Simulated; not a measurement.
# VTe4Mo: what the fields show

The calculation's input:

```
crystal:
  lattice:
    - [3.5577807, 0.0, 0.0]
    - [-1.7788903, 3.0811285, 0.0]
    - [0.0, 0.0, 15.2968115]
  atoms:
    - { symbol: V, position: [0.0, 0.0, 0.0], spin: 0.75 }
    - { symbol: Te, position: [0.6666667, 0.3333333, 0.379957] }
    - { symbol: Te, position: [0.6666667, 0.3333333, 0.88569] }
    - { symbol: Te, position: [0.3333333, 0.6666667, 0.11431] }
    - { symbol: Te, position: [0.3333333, 0.6666667, 0.620043] }
    - { symbol: Mo, position: [0.0, 0.0, 0.5] }
basis:
  ecutwfc: 420
kpoints:
  mp_grid: { grid: [12, 12, 4] }
hamiltonian:
  xc: pbe
scf:
  occupations: { method: gaussian, width: 0.1 }
output:
  forces: true
  stress: true
  eigenvalues: true
  populations: true
  write_density: true
  write_potential: true
  elf: true
  volumetric_format: npy
magnetization:
  spin_polarized: true
relax:
  adjacent_minimum: "off"
  f_tol: 0.01
  max_steps: 80
  cell: { stress_tol: 0.05 }
```

Command:

```sh
dft run input.yaml --threads 4 --pin off --max-ram 8192MiB --backend cpu --events-out ev --progress --plain --runs-dir out
```

Below, planes, directions and counts refer to the conventional cell (a = 3.56 Å, b = 3.56 Å, c = 15.30 Å, α = 90.00°, β = 90.00°, γ = 120.00°).

Space group P-3m1; a structure generated by program, which may or may not match a known phase; spin-polarised.

All numbers below come from DFT PBE, scalar-relativistic, plane waves, PAW.

Core electrons are frozen (PAW), and the valence fields are smoothed inside the atomic spheres.

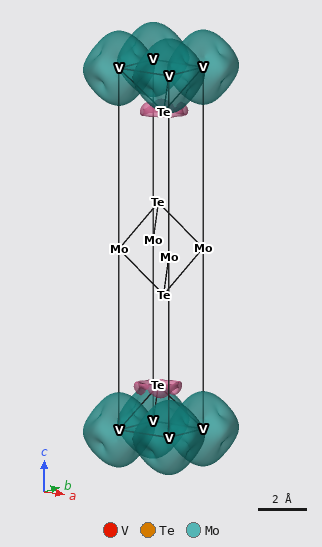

Figure 1. Isosurfaces of the magnetisation density (up minus down) at +0.01 (teal) and −0.01 e/Å³ (pink), seen slightly off an axis. Sticks mark near contacts.

> Which atoms carry the moments, and with what signs?

The largest spin moments sit on V: +0.8 μB in one cell of 6 atoms: parallel main moments, as the calculation's own cell holds one site of this kind. The cell of the calculation (6 atoms) carries 0.8 μB of net spin moment.

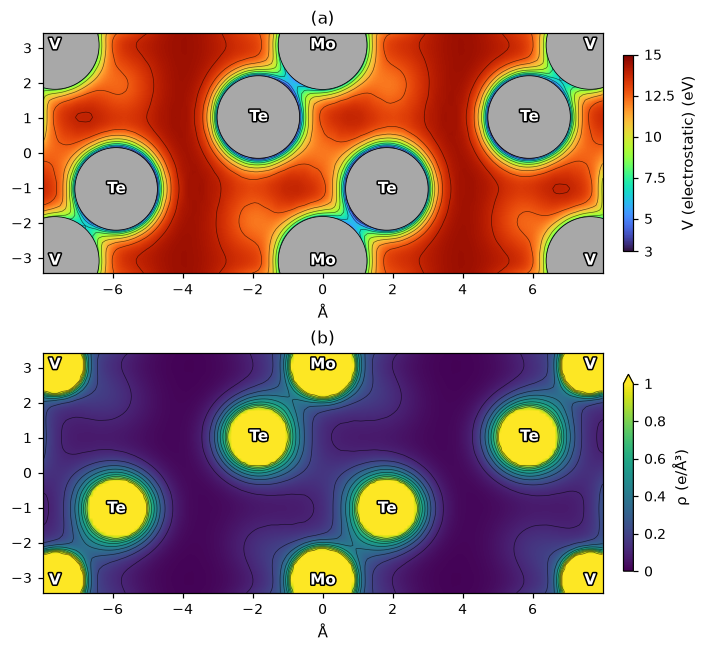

Figure 2. (a) electrostatic potential energy of an electron; (b) valence charge density (pseudo) on the (110) plane of the conventional cell. Grey discs cover the atomic cores in the potential map.

> What do the fields say about this system?

The section cuts through V, Te and Mo sites. V–Te (2.70 Å): the density is about 0.39 e/Å³ at the midpoint. Te–Mo (2.76 Å): ρ at the midpoint is about 0.41 e/Å³. Between the atoms the lowest density in this plane is 0.007 e/Å³. Outside the cores the potential energy rises away from the atoms and is highest about 2.8 Å from the nearest atoms; its zero is arbitrary.

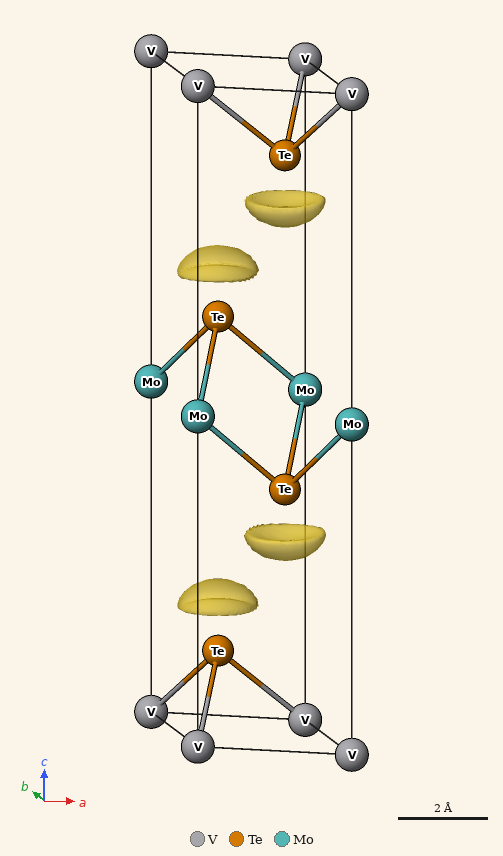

Figure 3. Isosurface of the ELF at 0.75 (yellow), seen slightly off an axis. Only the valence region is drawn (cores and ρ < 0.01 e/Å³ removed). Sticks mark near contacts.

> What do the ELF domains correspond to?

The surface consists of four lobes on Te, pointing away from the bonds (non-bonding electrons), counted in one cell of 6 atoms. Any copies at cell faces, edges or corners count once.


V–Te (2.70 Å): the ELF peaks at about 0.65 in the valence shell of Te, 1.2 Å from its nucleus, and is about 0.60 at the midpoint. Te–Mo (2.76 Å): the ELF is about 0.50 at the midpoint.

> Does the calculation give a band gap?

It has no gap at the Fermi level in this calculation; for some compounds with open d or f shells that is a failure of the functional, or of the magnetic order tried, and not a property.

Run time: the PBE cell relaxation behind this (6 atoms in its input) took 43 s on 4 threads of Intel Xeon Platinum 8488C (Sapphire Rapids), with a peak memory of 1.2 GiB. The host was shared with other jobs. The program was a development build.
